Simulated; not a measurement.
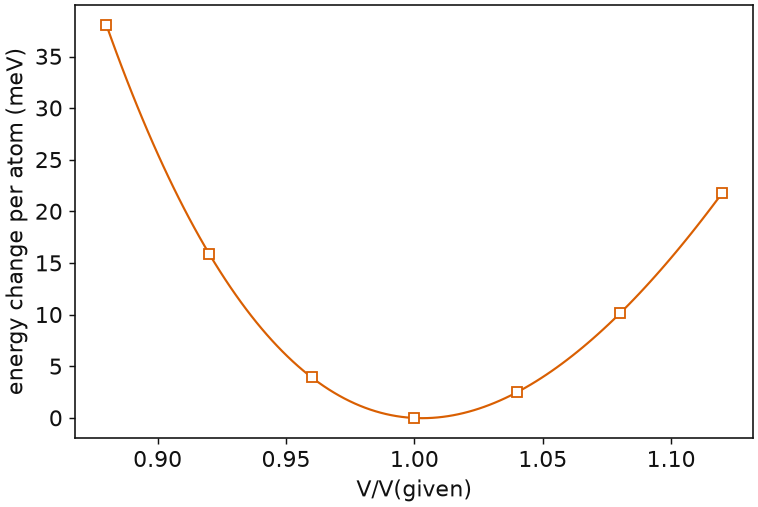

The picture above shows the energy change per atom against V/V(given).

Method: plane-wave DFT, scalar-relativistic PAW made under PBE with cores redone for the functional, no dispersion; the given relaxed cell is scaled uniformly, energy at zero smearing counts from the unscaled cell, pressure at the given Fermi-Dirac smearing is positive in compression. Level: BLYP, no spin polarisation.

### For which of these solids was it computed?
A. Zr, Pm-3m (No. 221), 26.0 Å³/atom
B. Se, Fd-3m (No. 227), 34.2 Å³/atom
C. Ga, P6/mmm (No. 191), 22.3 Å³/atom

C, Ga: energy change per atom from 0.00 meV to 38.09 meV, V0 22.33 Å³/atom, B0 28.4 GPa. The others give: Zr, energy change per atom from 0.00 meV to 87.60 meV, V0 26.07 Å³/atom, B0 59.8 GPa; Se, energy change per atom from 0.00 meV to 61.87 meV, V0 34.17 Å³/atom, B0 32.9 GPa.

Run times: 21 timed runs behind this (BLYP equation of state) needed 1.1 to 4 s of wall time each (median 1.5 s), on 2 threads of Arm Neoverse V1 or Arm Neoverse V2. The hosts were shared, so the times are rough. The program was a development build.
